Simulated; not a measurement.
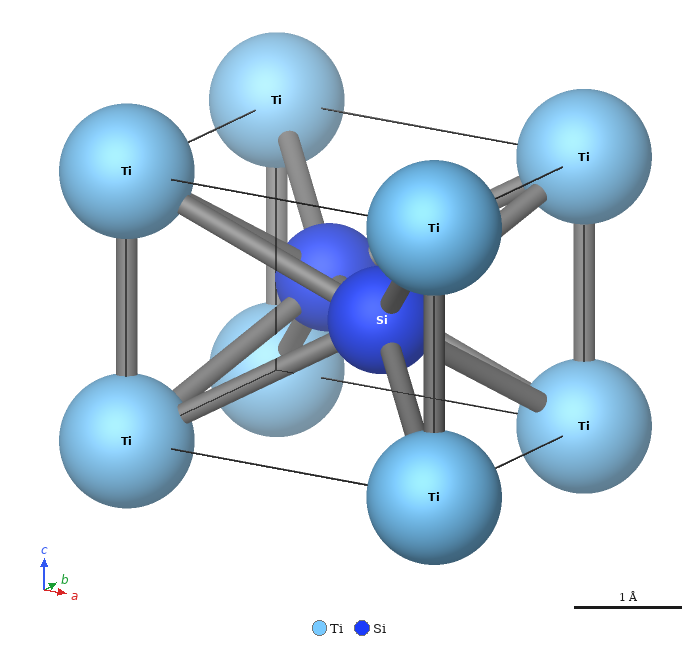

A ball-and-stick picture of a crystal structure, seen slightly off an axis. The box is the conventional unit cell; atoms on or close to its faces, edges and corners are drawn wherever they repeat. Cell: a = 4.37 Å, b = 4.37 Å, c = 2.56 Å, α = 90.00°, β = 90.00°, γ = 120.00°.

The structure comes from a structure type filled with these elements by a generator (whether the compound takes this form wasn't checked). Earlier steps of the study may have refined or changed the cell and positions. A calculation with the program used it as input.

### What structure is drawn here?

The structure is one of TiSi2. Space group: P6/mmm (No. 191). Lattice: primitive hexagonal. Among the common structure types it is AlB₂ type. There are 3 atoms in the cell: 1 Ti, 2 Si. By contacts within bonding range, the coordination numbers are Ti 14 and Si 11.

Setup: DFT PBE, scalar-relativistic, plane waves, PAW; 420 eV cutoff, a 12×12×18 sampling of the Brillouin zone, Gaussian smearing of 0.1 eV, no spin polarisation.

### What is the band gap, if any?

No gap: in this calculation bands cross the Fermi level.

### Predict the Bader charges.

Ti +1.06 e; Si -0.53 e.

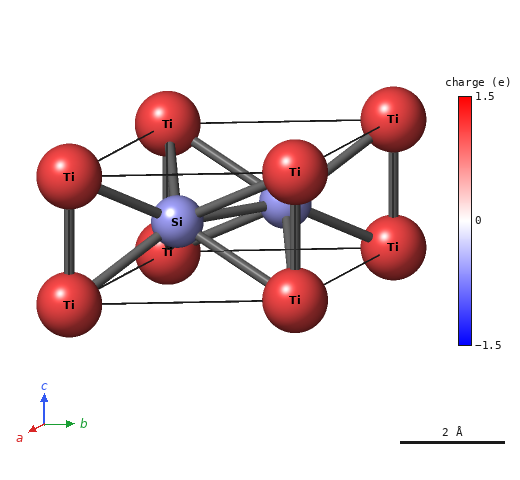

The atoms coloured by those charges. The run's cell of 3 atoms is drawn.

### Can this geometry be taken as optimised?

Yes. All forces vanish to within 0.01 eV/Å. The pressure is 0.0 GPa, close to zero.

Timing: the PBE single point behind this (3 atoms in its input) took 35 s of wall time on one thread of Arm Neoverse V1, with a peak memory of 0.41 GiB. Command: `dft run input.yaml --threads 1 --pin off --max-ram 2048MiB --backend cpu --events-out ev --progress --plain --runs-dir out`. The host was shared with other jobs. The program was a development build.
